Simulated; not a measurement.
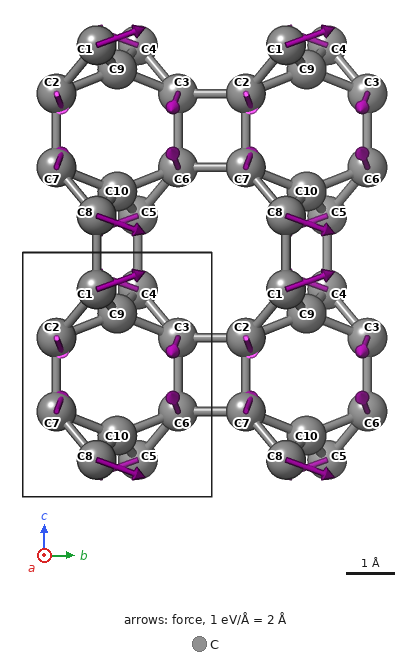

Starting geometry of a crystal of C (a generated structure, set up in Cccm) (coarse preliminary run) with the computed forces as purple arrows. A ball-and-stick model of the cell of the calculation, repeated 1 × 2 × 2 with one cell outlined, seen along the a axis.

The calculation used DFT PBE, scalar-relativistic, plane waves, PAW. Set-up: plane-wave cutoff 420 eV; k-point mesh 4 × 4 × 4; occupations gaussian; smearing width 0.1 eV; no spin polarisation; cell and atoms relaxed; force threshold 0.04 eV/Å; at most 70 steps.

Q: Is this structure relaxed? If not, where do the atoms go?

A: It isn't relaxed: the largest force vector, on C atoms, is 0.57 eV/Å. The final displacements follow the starting forces only in part (cosine between the two patterns 0.46). The largest moves relative to the cell, 0.033 Å, are those of 8 atoms (C1, C2, C3, C4 and others). C6 goes along [0 −1 1]. The volume changes by −0.8 %, with a = b 3.998 → 3.880 Å (−3.0 %), c 5.095 → 5.395 Å (+5.9 %), γ 98.8° → 100.5°. Among the contacts that change: C1–C4 1.557 → 1.515 Å, C1–C8 1.539 → 1.574 Å, C1–C2 1.496 → 1.526 Å, C1–C9 1.504 → 1.480 Å. Bond angles that change, for instance: C5–C10–C8 140.8° → 135.4°, C1–C8–C7 132.4° → 137.4°, C5–C8–C7 135.3° → 130.3°. The space group stays Cccm (No. 66). The energy falls by 71.2 meV per atom in 4 accepted moves (6 points after the start). The largest force component goes from 0.45 to 0.0043 eV/Å. The pressure goes from −0.80 to −0.01 GPa. The SCF was repeated twice at an unchanged geometry on a basis and grid sized afresh for the cell, which shifted the energy by 1.1 meV per atom at most.

The PBE cell relaxation behind this (10 atoms in its input) took 14 s of wall time on one thread of Intel Xeon Platinum 8488C (Sapphire Rapids), with a peak memory of 0.4 GiB. Launch command: `dft run input.yaml --threads 1 --pin off --max-ram 2560MiB --backend cpu --events-out ev --progress --plain --runs-dir out`. The host was shared, so the time is rough. The program was a development build.
